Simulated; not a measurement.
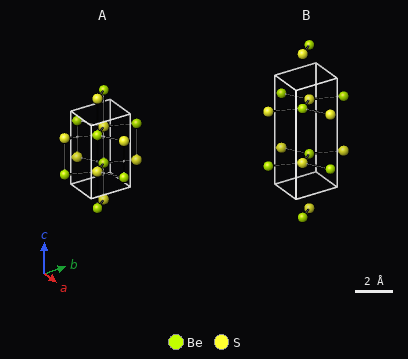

Two geometries of solid BeS (built on the h-MgO (five-fold) type), drawn at one scale. One is the start of a relaxation, the other its converged end. The picture is a ball-and-stick view of the cell of the calculation, seen slightly off an axis.

The calculation used an electronic-structure code, DFT, PBEsol, plane waves, PAW. Settings: plane-wave cutoff 420 eV; k-point mesh 9 × 9 × 6; occupations fermi dirac; smearing width 0.03 eV; no spin polarisation; cell and atoms relaxed; force threshold 0.01 eV/Å; at most 120 steps.

> Which of the two is the end point?

Structure B is the relaxed one. No atom moves by more than 0.005 Å relative to the cell. The drawn cell changes as follows: a = b 3.321 → 3.472 Å (+4.6 %), c 4.151 → 6.194 Å (+49.2 %); the volume changes by +63.1 %. Near-neighbour distances that change, for instance: Be–S 2.076 → 3.097 Å, S–S 2.826 → 3.689 Å, Be–S 1.917 → 2.005 Å. Near contacts open, among them: Be–S (2.08 → 3.10 Å). The space group stays P6_3/mmc (No. 194). The energy falls by 813 meV per atom in 13 accepted moves (15 points after the start). All forces vanish by symmetry, so only the cell relaxes. The pressure goes from 67.22 to 0.02 GPa. The SCF was repeated twice at an unchanged geometry on a basis and grid sized afresh for the cell, which shifted the energy by 14.9 meV per atom at most.

Timing: the PBEsol relaxation behind this (4 atoms in its input) took 13 s of wall time on 2 threads of Arm Neoverse V2, with a peak memory of 0.34 GiB. Launch command: `dft run input.yaml --threads 2 --pin off --max-ram 2211MiB --backend cpu --events-out ev --progress --plain --runs-dir out`. The host was shared, so the time is rough. The program was a development build.
